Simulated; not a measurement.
**Blue phosphorene bilayer (AA) in a perpendicular field**

Aim: how the blue phosphorene bilayer (AA) screens a field along its normal, and what the field does to its bands. A positive field points along +c.

Program: an electronic-structure code. Level of theory: plane-wave DFT, LDA, built-in PAW. Results are calculated unless marked as measured.

### Step 1. Set-up

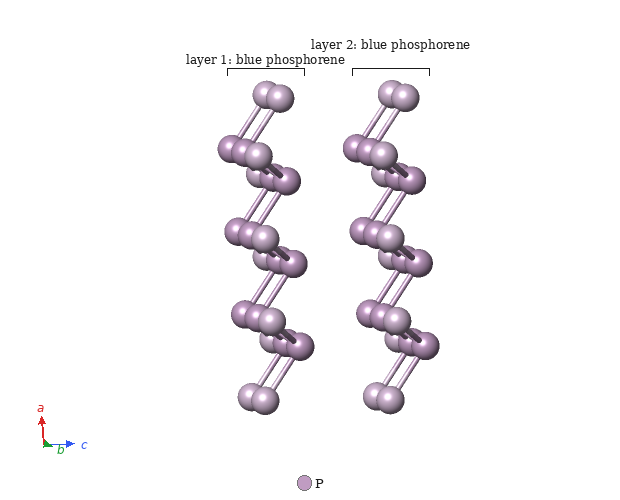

The starting structure, seen from the side, with the c axis across the page (phosphorus pink). 3×2×1 cells are drawn. Some periodic images of atoms are drawn too.

The cell holds 4 atoms: 4 P. Cell: a = 3.280 Å, b = 3.280 Å, c = 42.380 Å, α = 90.0°, β = 90.0°, γ = 120.0°. Regions: layer 1: blue phosphorene, 2 atoms (2 P); layer 2: blue phosphorene, 2 atoms (2 P). Vacuum lies along c.

### Step 2. Relaxation

The starting cell is a guess, so the in-plane lattice and the atoms are relaxed first, with the slab cut off from its images along the normal.

input.yaml

```yaml
crystal:
  lattice:
    - [3.28, 0.0, 0.0]
    - [-1.64, 2.8405633244, 0.0]
    - [0.0, 0.0, 42.3799999985]
  atoms:
    - { symbol: P, position: [0.6666666667, 0.3333333333, 0.4329872582] }
    - { symbol: P, position: [0.3333333333, 0.6666666667, 0.4622463426] }
    - { symbol: P, position: [0.6666666667, 0.3333333333, 0.5377536574] }
    - { symbol: P, position: [0.3333333333, 0.6666666667, 0.5670127418] }
  periodic: [true, true, false]
kpoints:
  mp_grid: { grid: [12, 12, 1] }
hamiltonian:
  xc: lda
scf:
  occupations: { method: fermi_dirac, width: 0.05 }
  convergence: { dr2_threshold: 1.0e-09 }
relax:
  f_tol: 0.004
  max_steps: 90
  cell: {}
output:
  write_potential: true
  write_density: true
  volumetric_format: npy
```

Run with:

```console
> dft run input.yaml --threads 2 --pin off --max-ram 3072MiB --backend cpu --events-out ev --progress --plain --runs-dir out
```

Numbers of over 12 decimals in the logs are rounded to 6 here.

The log of the run:

```text
Warning: relax.cell: scf.convergence.dr2_threshold = 1e-9 eV is looser than the 1.62692628179e-10 eV advised for a relaxation that steers and ends on the stress (1e-10 eV for each atom of the cell: 4, times the square of relax.cell.stress_2d_tol = 0.05 N/m over 15.7 Å (the atoms' height at the walk's start and 5 Å past either face), 3.189e-2 GPa, over a crystal's default 0.05). What an SCF threshold leaves in a stress goes as its square root, and in the free energy as the threshold itself, and one threshold admits the most on a small cell: [figures from the program's tests cut] Set scf.convergence.dr2_threshold to 1.62692628179e-10 eV or tighter. [rest of the remark cut]
Engine: dft, aarch64-unknown-linux-gnu
Pseudopotentials: kind: paw
Pseudopotential: P, paw, valence charge 5, recommended cutoff 420 eV (normal), P.paw
Functional definition: SPW92
  exchange = slater_x
  correlation = pw_c
Crystal: 4 atoms, lattice volume = 394.856 Å³
Basis set: ecut = 420 eV, 7881 PW (Γ)
Bands: 14, of which v1, the nominal top of the filled ones, is band 10 counted from 1 (9 counted from 0)
Symmetry: 12 space group operations
Space group: P-3m1 (ITA 164), of the structure as read, at distance tolerance 7.3e-5 Å
k-points: 19 of 144
Non-local potential: P, projectors of the file, l = 0: 2, l = 1: 2, l = 2: 2
PAW form: soft (Blöchl's): semilocal exchange-correlation on the pseudo side does not see the compensation charge
PAW frozen core: P, regenerated for the run's functional, and the local potential with it (the file was generated under x = pbe(κ = 0.804, μ = 0.219515), c = pbe(β = 0.066725))
PAW one-centre angular grid: P, 110 points (default); XC on 64 Gauss nodes
Initial density: superposition of atomic densities (neutral atoms: chi_scale 0, normalization atom), corrected by the library's trained network
Initial wavefunctions: pseudopotential atomic-orbital guess
Functional: x = slater, c = lda
SCF iter   1: F=—  HF=-2903.452070 eV  |F-HF|=—  |Δ(HF+E_count)|=         —  Δρ=2.32e-3  dr2=4.06e-2  ethr=1.77e-3  ⟨swp⟩=13.3  Hψ=2902  notcnv=0
preconditioner: auto → Resta (q_TF=auto, 1.660 Å⁻¹)  ε∞=1.9  [insulator: Δε(μ)=0.883 eV  Ē_g=8.681 eV  σ=0.050 eV  W_gap=1.00  n_scr=22 (ndim 8)  ℏωp=8.4 eV  f_vac=0.759  D(μ)=0.00/eV (n_scr^D=0)  ε∞_Penn≈1.9  vacuum switching on, ρ_ref=5.5e-3 e/Å³]
SCF iter   2: F=—  HF=-2903.451251 eV  |F-HF|=—  |Δ(HF+E_count)|=   8.19e-4  Δρ=1.55e-3  dr2=3.54e-2  ethr=2.03e-4  ⟨swp⟩=4.3  Hψ=768  notcnv=0
SCF iter   3: F=—  HF=-2903.447185 eV  |F-HF|=—  |Δ(HF+E_count)|=   4.07e-3  Δρ=8.56e-4  dr2=4.57e-3  ethr=1.77e-4  ⟨swp⟩=2.3  Hψ=425  notcnv=0
SCF iter   4: F=—  HF=-2903.446975 eV  |F-HF|=—  |Δ(HF+E_count)|=   2.09e-4  Δρ=2.28e-4  dr2=4.06e-4  ethr=2.28e-5  ⟨swp⟩=2.8  Hψ=454  notcnv=0
SCF iter   5: F=—  HF=-2903.446978 eV  |F-HF|=—  |Δ(HF+E_count)|=   2.95e-6  Δρ=4.98e-5  dr2=1.62e-5  ethr=2.03e-6  ⟨swp⟩=3.0  Hψ=532  notcnv=0
SCF iter   6: F=—  HF=-2903.446980 eV  |F-HF|=—  |Δ(HF+E_count)|=   1.52e-6  Δρ=1.39e-5  dr2=1.66e-6  ethr=8.11e-8  ⟨swp⟩=2.7  Hψ=507  notcnv=0
SCF iter   7: F=—  HF=-2903.446986 eV  |F-HF|=—  |Δ(HF+E_count)|=   6.35e-6  Δρ=2.53e-6  dr2=6.54e-8  ethr=8.30e-9  ⟨swp⟩=3.3  Hψ=596  notcnv=0
SCF iter   8: F=—  HF=-2903.446986 eV  |F-HF|=—  |Δ(HF+E_count)|=   1.11e-8  Δρ=8.03e-7  dr2=5.06e-9  ethr=3.27e-10  ⟨swp⟩=2.8  Hψ=508  notcnv=0
SCF iter   9: F=-2903.446986 eV  HF=-2903.446986 eV  |F-HF|=5.41e-11  |Δ(HF+E_count)|=  9.26e-10  Δρ=1.06e-7  dr2=7.80e-11  ethr=5.00e-12  ⟨swp⟩=11.9  Hψ=2285  notcnv=0
SCF 1 converged in 9 iterations: F = -2903.446986 eV  dr2 = 7.80e-11
  greatest PAW one-centre occupation: 0.814 electrons in one spin orbital (limit 2), on the P atom at site 3 (counted from 0), in its partial waves of l = 0
relax step   1: F+E_penalty+E_count = -2903.44698619 eV  Δ(F+E_penalty+E_count) = +0.000e0 eV  max|allowed force component| = 2.039e-1 eV/Å  Δτ_max = 0.0000 Å  P = -3.411 N/m  Ω = 394.856 Å³  fix = [c, alpha, beta]  reactions: c -0.000 N/m  (9 SCF iters, accepted)
Crystal: 4 atoms, lattice volume = 382.022 Å³
Basis set: ecut = 420 eV, 7593 PW (Γ)
Initial density: handed on by an earlier stage of this run
Initial wavefunctions: those handed on with the density
iter 1 solved again at ethr=4.60e-4 eV; its pass at ethr=3.10e-3 eV (dr2=9.20e-2 eV) is discarded
SCF iter   1: F=—  HF=-2903.480216 eV  |F-HF|=—  |Δ(HF+E_count)|=         —  Δρ=6.13e-3  dr2=9.32e-2  ethr=4.60e-4  ⟨swp⟩=1.8  Hψ=3355  notcnv=0
preconditioner: auto → LDOS  [insulator: Δε(μ)=0.263 eV  Ē_g=8.809 eV  σ=0.050 eV  W_gap=0.80  n_scr=22 (ndim 8)  ℏωp=8.5 eV  f_vac=0.763  D(μ)=0.18/eV (n_scr^D=2)  ε∞_Penn≈1.9  β→1.0]
SCF iter   2: F=—  HF=-2903.481002 eV  |F-HF|=—  |Δ(HF+E_count)|=   7.86e-4  Δρ=2.28e-3  dr2=1.24e-1  ethr=4.60e-4  ⟨swp⟩=3.4  Hψ=640  notcnv=0
SCF iter   3: F=—  HF=-2903.467229 eV  |F-HF|=—  |Δ(HF+E_count)|=   1.38e-2  Δρ=1.31e-3  dr2=4.45e-2  ethr=4.60e-4  ⟨swp⟩=4.3  Hψ=675  notcnv=0
SCF iter   4: F=—  HF=-2903.462125 eV  |F-HF|=—  |Δ(HF+E_count)|=   5.10e-3  Δρ=4.65e-4  dr2=4.82e-3  ethr=2.22e-4  ⟨swp⟩=1.6  Hψ=454  notcnv=0
SCF iter   5: F=—  HF=-2903.461490 eV  |F-HF|=—  |Δ(HF+E_count)|=   6.34e-4  Δρ=8.36e-5  dr2=1.21e-4  ethr=2.41e-5  ⟨swp⟩=2.3  Hψ=444  notcnv=0
SCF iter   6: F=—  HF=-2903.461494 eV  |F-HF|=—  |Δ(HF+E_count)|=   3.67e-6  Δρ=1.61e-5  dr2=3.40e-6  ethr=6.06e-7  ⟨swp⟩=3.2  Hψ=590  notcnv=0
SCF iter   7: F=—  HF=-2903.461493 eV  |F-HF|=—  |Δ(HF+E_count)|=   8.13e-7  Δρ=4.61e-6  dr2=1.32e-7  ethr=1.70e-8  ⟨swp⟩=3.0  Hψ=559  notcnv=0
SCF iter   8: F=—  HF=-2903.461504 eV  |F-HF|=—  |Δ(HF+E_count)|=   1.10e-5  Δρ=1.50e-6  dr2=2.04e-8  ethr=6.61e-10  ⟨swp⟩=3.3  Hψ=610  notcnv=0
SCF iter   9: F=—  HF=-2903.461504 eV  |F-HF|=—  |Δ(HF+E_count)|=   5.19e-9  Δρ=6.27e-7  dr2=3.41e-9  ethr=1.02e-10  ⟨swp⟩=2.7  Hψ=500  notcnv=0
SCF iter  10: F=-2903.461504 eV  HF=-2903.461504 eV  |F-HF|=2.11e-10  |Δ(HF+E_count)|=   1.17e-9  Δρ=1.58e-7  dr2=2.76e-10  ethr=5.00e-12  ⟨swp⟩=11.8  Hψ=2239  notcnv=0
SCF 2 converged in 10 iterations: F = -2903.461504 eV  dr2 = 2.76e-10
  greatest PAW one-centre occupation: 0.815 electrons in one spin orbital (limit 2), on the P atom at site 3 (counted from 0), in its partial waves of l = 0
relax step   2: F+E_penalty+E_count = -2903.46150404 eV  Δ(F+E_penalty+E_count) = -1.452e-2 eV  max|allowed force component| = 4.666e-1 eV/Å  Δτ_max = 0.1871 Å  P = -0.463 N/m  Ω = 382.022 Å³  energy of the carried Pulay correction = +7.761e-4 eV  fix = [c, alpha, beta]  reactions: c -0.000 N/m  (10 SCF iters, accepted)
Crystal: 4 atoms, lattice volume = 379.260 Å³
Basis set: ecut = 420 eV, 7545 PW (Γ)
iter 1 solved again at ethr=5.75e-4 eV; its pass at ethr=3.10e-3 eV (dr2=1.15e-1 eV) is discarded
SCF iter   1: F=—  HF=-2903.503053 eV  |F-HF|=—  |Δ(HF+E_count)|=         —  Δρ=6.74e-3  dr2=1.16e-1  ethr=5.75e-4  ⟨swp⟩=1.8  Hψ=3352  notcnv=0
preconditioner: auto → Resta (q_TF=auto, 1.671 Å⁻¹)  ε∞=1.9  [insulator: Δε(μ)=0.969 eV  Ē_g=8.841 eV  σ=0.050 eV  W_gap=1.00  n_scr=22 (ndim 8)  ℏωp=8.5 eV  f_vac=0.754  D(μ)=0.00/eV (n_scr^D=0)  ε∞_Penn≈1.9  vacuum switching on, ρ_ref=5.7e-3 e/Å³]
SCF iter   2: F=—  HF=-2903.491392 eV  |F-HF|=—  |Δ(HF+E_count)|=   1.17e-2  Δρ=3.32e-3  dr2=6.64e-2  ethr=5.75e-4  ⟨swp⟩=3.1  Hψ=530  notcnv=0
SCF iter   3: F=—  HF=-2903.490131 eV  |F-HF|=—  |Δ(HF+E_count)|=   1.26e-3  Δρ=2.29e-3  dr2=6.28e-2  ethr=3.32e-4  ⟨swp⟩=3.4  Hψ=545  notcnv=0
SCF iter   4: F=—  HF=-2903.482179 eV  |F-HF|=—  |Δ(HF+E_count)|=   7.95e-3  Δρ=2.49e-4  dr2=1.94e-4  ethr=3.14e-4  ⟨swp⟩=2.4  Hψ=435  notcnv=0
SCF iter   5: F=—  HF=-2903.482406 eV  |F-HF|=—  |Δ(HF+E_count)|=   2.27e-4  Δρ=1.16e-4  dr2=1.03e-4  ethr=9.69e-7  ⟨swp⟩=3.6  Hψ=660  notcnv=0
SCF iter   6: F=—  HF=-2903.482382 eV  |F-HF|=—  |Δ(HF+E_count)|=   2.35e-5  Δρ=2.42e-5  dr2=1.81e-6  ethr=5.17e-7  ⟨swp⟩=2.7  Hψ=481  notcnv=0
SCF iter   7: F=—  HF=-2903.482392 eV  |F-HF|=—  |Δ(HF+E_count)|=   9.51e-6  Δρ=1.09e-5  dr2=6.94e-7  ethr=9.05e-9  ⟨swp⟩=3.2  Hψ=625  notcnv=0
SCF iter   8: F=—  HF=-2903.482392 eV  |F-HF|=—  |Δ(HF+E_count)|=   1.65e-7  Δρ=4.24e-6  dr2=9.60e-8  ethr=3.47e-9  ⟨swp⟩=2.4  Hψ=447  notcnv=0
SCF iter   9: F=—  HF=-2903.482392 eV  |F-HF|=—  |Δ(HF+E_count)|=   2.76e-8  Δρ=6.62e-7  dr2=2.50e-9  ethr=4.80e-10  ⟨swp⟩=2.8  Hψ=507  notcnv=0
SCF iter  10: F=-2903.482392 eV  HF=-2903.482392 eV  |F-HF|=8.55e-11  |Δ(HF+E_count)|=  5.86e-10  Δρ=9.39e-8  dr2=7.04e-11  ethr=5.00e-12  ⟨swp⟩=12.2  Hψ=2316  notcnv=0
SCF 3 converged in 10 iterations: F = -2903.482392 eV  dr2 = 7.04e-11
relax step   3: F+E_penalty+E_count = -2903.48239156 eV  Δ(F+E_penalty+E_count) = -2.089e-2 eV  max|allowed force component| = 1.793e-1 eV/Å  Δτ_max = 0.1948 Å  P = +0.071 N/m  Ω = 379.260 Å³  energy of the carried Pulay correction = +9.465e-4 eV  fix = [c, alpha, beta]  reactions: c +0.000 N/m  (10 SCF iters, accepted)
[...]
relax step   4: F+E_penalty+E_count = -2903.48421121 eV  Δ(F+E_penalty+E_count) = -1.820e-3 eV  max|allowed force component| = 1.161e-1 eV/Å  Δτ_max = 0.0539 Å  P = -0.207 N/m  Ω = 382.193 Å³  energy of the carried Pulay correction = +7.656e-4 eV  fix = [c, alpha, beta]  reactions: c -0.000 N/m  (8 SCF iters, accepted)
[...]
relax step   5: F+E_penalty+E_count = -2903.48544190 eV  Δ(F+E_penalty+E_count) = -1.231e-3 eV  max|allowed force component| = 9.481e-3 eV/Å  Δτ_max = 0.0047 Å  P = -0.005 N/m  Ω = 380.796 Å³  energy of the carried Pulay correction = +8.516e-4 eV  fix = [c, alpha, beta]  reactions: c -0.000 N/m  (7 SCF iters, accepted)
[...]
relax step   6: F+E_penalty+E_count = -2903.48546468 eV  Δ(F+E_penalty+E_count) = -2.278e-5 eV  max|allowed force component| = 3.732e-4 eV/Å  Δτ_max = 0.0050 Å  P = +0.002 N/m  Ω = 380.763 Å³  energy of the carried Pulay correction = +8.536e-4 eV  fix = [c, alpha, beta]  reactions: c +0.000 N/m  (7 SCF iters, accepted)
Initial wavefunctions: pseudopotential atomic-orbital guess (no wavefunctions were taken with the density)
iter 1 solved again at ethr=3.21e-7 eV; its pass at ethr=3.10e-3 eV (dr2=6.42e-5 eV) is discarded
SCF iter   1: F=—  HF=-2903.484777 eV  |F-HF|=—  |Δ(HF+E_count)|=         —  Δρ=1.83e-5  dr2=1.15e-7  ethr=3.21e-7  ⟨swp⟩=5.5  Hψ=4203  notcnv=0
preconditioner: auto → Resta (q_TF=auto, 1.670 Å⁻¹)  ε∞=1.9  [insulator: Δε(μ)=0.809 eV  Ē_g=8.851 eV  σ=0.050 eV  W_gap=1.00  n_scr=22 (ndim 8)  ℏωp=8.5 eV  f_vac=0.756  D(μ)=0.00/eV (n_scr^D=0)  ε∞_Penn≈1.9  vacuum switching on, ρ_ref=5.7e-3 e/Å³]
SCF iter   2: F=—  HF=-2903.484785 eV  |F-HF|=—  |Δ(HF+E_count)|=   8.23e-6  Δρ=9.30e-6  dr2=2.98e-8  ethr=5.74e-10  ⟨swp⟩=4.1  Hψ=756  notcnv=0
SCF iter   3: F=—  HF=-2903.484785 eV  |F-HF|=—  |Δ(HF+E_count)|=   8.95e-8  Δρ=6.85e-7  dr2=1.18e-8  ethr=1.49e-10  ⟨swp⟩=2.8  Hψ=466  notcnv=0
SCF iter   4: F=-2903.484785 eV  HF=-2903.484785 eV  |F-HF|=3.58e-10  |Δ(HF+E_count)|=   1.51e-9  Δρ=1.62e-7  dr2=4.11e-10  ethr=5.00e-12  ⟨swp⟩=13.3  Hψ=2742  notcnv=0
SCF 7 converged in 4 iterations: F = -2903.484785 eV  dr2 = 4.11e-10
relax step   7: F+E_penalty+E_count = -2903.48478547 eV  Δ(F+E_penalty+E_count) = +6.792e-4 eV  max|allowed force component| = 5.832e-4 eV/Å  Δτ_max = 0.0000 Å  P = -0.013 N/m  Ω = 380.763 Å³  fix = [c, alpha, beta]  reactions: c -0.000 N/m  stress off target by 1.31e-2 N/m on what of the cell is left free  SCF on the basis re-selected at this cell (its energy is not comparable with the rows above)  (4 SCF iters)
basis re-selected at this cell: Δ(F+E_penalty+E_count) = +6.792e-4 eV, ΔP = -0.015 N/m vs the last step (what re-selecting the basis moved, of the pressure what is left beyond the Pulay correction that the steps carried, after the strain that the cell walked since its last selection, with what the two solves' SCF thresholds leave and, on support functions, any second-order correction that the steps lacked; it is no m [...]
WARN: The output density's exchange-correlation potential varies sharply where the density is thin. Do not read a vacuum level from v_tot or v_xc, or from such a field of the output density. On a cell that repeats whose density bears no net charge and no dipole along the vacuum's axis use v_es (v_loc + v_h of the components); under efield.dipole_correction with no amplitude use v_es + v_field, which holds any externa [...]
SCF converged after 4 iterations
Free energy (F): -2903.484785 eV
Harris-Foulkes:  -2903.484785 eV  (|F-HF|=3.58e-10)
Internal energy: -2903.484756 eV  (E = F + TS)
E sigma→0 (E₀):  -2903.484771 eV
Entropy (-TS):   -0.000029 eV (-0.007 meV/atom)
Fermi energy:    -5.261756 eV
--- Per-component energies (eV) ---
  E_band       = -233.828646
  E_kinetic    = 281.476400
  E_local      = -32137.957231  (includes V_loc(G=0)·N_el)
  E_nonlocal   = 141.662053
  E_hartree    = 15878.190658
  E_xc         = -243.614466
  E_vxc        = -242.104072  (∫ρ·V_xc dr)
  E_paw        = -2160.256699  (= ΣΔE_a)
  E_vpaw       = -33.285772  (= ΣTr[D̂ρ^β])
  E_aug_tail   = 0.000013  (compensation charges beyond the density's cutoff)
  E_ewald      = 15336.545109
  E_core_change = 0.469406  (= ΣΔE_core)
  E_smearing   = -0.000029  (= −TS)
  E_closure    = -0.000000  (closes the sum)
  Σ components = -2903.484785   (vs F -2903.484785, Δ=0.00e0)
--- Forces (eV/Å), atoms counted from 1 ---
  atom   1  P      0.00000000    -0.00000000    -0.00018402
  atom   2  P      0.00000000     0.00000000     0.00058325
  atom   3  P      0.00000000    -0.00000000    -0.00058325
  atom   4  P      0.00000000     0.00000000     0.00018402
  max |Σ_I F_I| component: 7.40e-17 eV/Å
--- 2D stress c σ (N/m, compression-positive) ---
       -0.013121      -0.000000      -0.000000
       -0.000000      -0.013121      -0.000000
       -0.000000      -0.000000      -0.000000
  P = ½ c Tr σ = -0.0131 N/m
--- Band table (eV; the first three rows and the last of 19) ---
  k-point 0: bands = [... 6 lower, -6.4026, -6.3500, -6.3500, -5.8617, -2.3619, -2.3619, -2.3344, -2.3344]
  k-point 1: bands = [... 6 lower, -7.2608, -6.6731, -6.6164, -5.8014, -2.6820, -2.6406, -2.0198, -1.9961]
  k-point 2: bands = [... 6 lower, -7.3753, -7.2483, -7.1855, -5.7217, -3.4292, -3.3223, -1.4013, -1.2770]
  k-point 18: bands = [... 6 lower, -8.5336, -8.5336, -7.8453, -7.8453, -4.9127, -3.9973, -1.5571, -1.5571]
  the weakly bound empty levels are not read free of the cell's end (no_gap_told)
--- Relaxed structure (6 steps of the walk, 6 accepted, 1 SCFs on fresh bases) ---
  F+E_penalty+E_count = -2903.48478547 eV   max|allowed force component| = 5.832e-4 eV/Å   (the final SCF, on the basis selected at the relaxed cell)
  cell:  # Å, volume = 380.7634 Å³
    - [3.220934, 0, 0]
    - [-1.610467, 2.789410, 0]
    - [0, 0, 42.3799999985]
  atoms:
    - { symbol: P, position: [0.666667, 0.333333, 0.433821] }
    - { symbol: P, position: [0.333333, 0.666667, 0.463105] }
    - { symbol: P, position: [0.666667, 0.333333, 0.536895] }
    - { symbol: P, position: [0.333333, 0.666667, 0.566179] }
```

It took 49 s on 2 threads of Arm Neoverse N1, shared host; peak memory 0.49 GiB; 96 s of CPU time.

Step by step:

| step | energy less that of the first step (eV) | largest force component (eV/Å) | volume (Å³) |
| --- | --- | --- | --- |
| 1 | 0.0000 | 0.2039 | 394.86 |
| 2 | -0.0145 | 0.4666 | 382.02 |
| 3 | -0.0354 | 0.1793 | 379.26 |
| 4 | -0.0372 | 0.1161 | 382.19 |
| 5 | -0.0385 | 0.0095 | 380.80 |
| 6 | -0.0385 | 0.0004 | 380.76 |
| 7* | -0.0378 | 0.0006 | 380.76 |

Relaxation steps marked * repeat the geometry before them on a plane-wave basis chosen anew for their cell, so energy and pressure can jump there.

The run keeps the 12 symmetry operations that it works with, so distortions that break them were not tested.

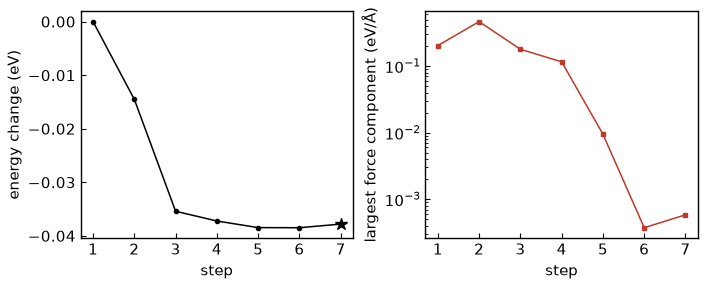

Energy and largest force along the relaxation. Stars mark steps on a basis chosen anew.

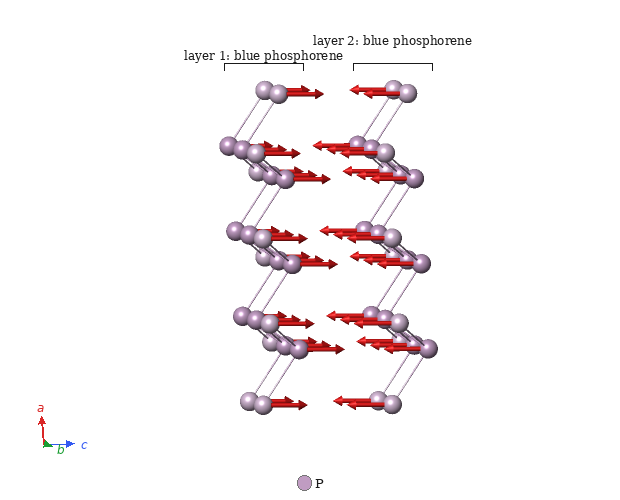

Displacements in the relaxation, exaggerated, measured against the changing cell; the longest in the cell stands for 0.04 Å. 3×2×1 cells are drawn. Some periodic images of atoms are drawn too.

| cell as run | before | after | change |
| --- | --- | --- | --- |
| a (Å) | 3.280 | 3.221 | -1.8 % |
| b (Å) | 3.280 | 3.221 | -1.8 % |

The atoms that moved most (Å, along periodic axes as changes of fractional coordinates times the final cell, across vacuum about the mean position):

| atom | dx | dy | dz | length |
| --- | --- | --- | --- | --- |
| P3 | 0.000 | 0.000 | -0.036 | 0.036 |
| P2 | 0.000 | 0.000 | 0.036 | 0.036 |
| P1 | 0.000 | 0.000 | 0.035 | 0.035 |
| P4 | 0.000 | 0.000 | -0.035 | 0.035 |

The relaxed structure:

```xyz
4
Lattice="3.2209 0.0000 0.0000 -1.6105 2.7894 0.0000 0.0000 0.0000 42.3800" Properties=species:S:1:pos:R:3
P     1.6105    0.9298   18.3853
P     0.0000    1.8596   19.6264
P     1.6105    0.9298   22.7536
P     0.0000    1.8596   23.9947
```

The lattice constant a goes from 3.280 to 3.221 Å.

(Part 1 of 3 ends here.)

[Logs are printed without paths, hosts, clocks, repeated set-up lines and the standing remarks that a program may print on its own settings, such as how far it seeks lower states.]

[Hosts, paths, dates, database ids (printed as entryN), source tags and the programs' standing remarks are cut or masked in the printed files.]

[Maps of the electrostatic potential energy from the program leave out the sawtooth potential of an applied field or a dipole correction, so their vacuum need not be flat; planar profiles and work functions include it.]
